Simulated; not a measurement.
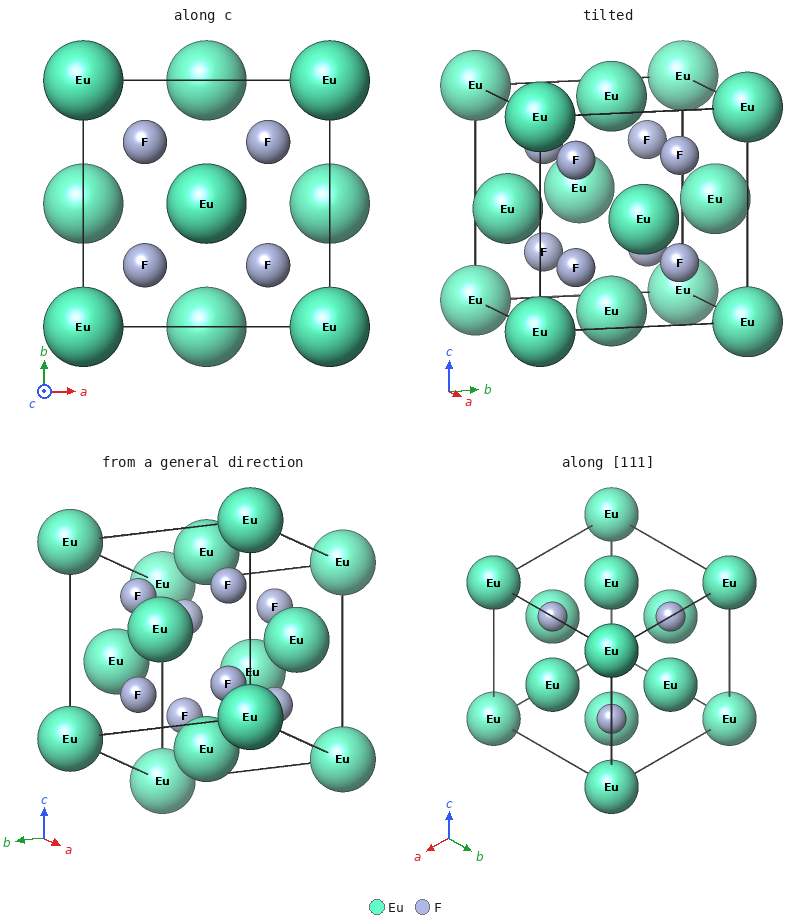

A spheres-only rendering, viewed along the c axis, slightly off an axis, from a general direction and along [111]. The lines enclose the conventional unit cell; boundary atoms appear with their images.

The cell measures a = 5.80 Å, b = 5.80 Å, c = 5.80 Å, α = 90.00°, β = 90.00°, γ = 90.00°.

**What is the formula unit?**

EuF2. The cell holds 4 Eu, 8 F, counting shared atoms by their share.

**Give the crystal system and centring.**

Face-centred cubic.

**What is the Hermann-Mauguin symbol of the space group?**

Fm-3m (No. 225), with Eu on 4a and F on 8c.

**Identify the structure type.**

Fluorite (CaF₂ type).

Provenance: a structure type known for this compound. Earlier steps of the study, as a rule a relaxation of our own, may have changed the cell and positions, so they can lie some per cent off the listed ones. It was the input of a calculation with the program.

At this level of theory the run's own cell isn't at rest (compressed, at 4 GPa), so its distances can differ from those at equilibrium, the more so the softer the solid.

Cost: the PBE+U single point with spin-orbit coupling behind this (3 atoms in its input) took 63 s of wall time on 4 threads of Intel Xeon Platinum 8259CL (Skylake/Cascade Lake), with a peak memory of 1 GiB. The host was shared, so the time is rough. The program was a development build.
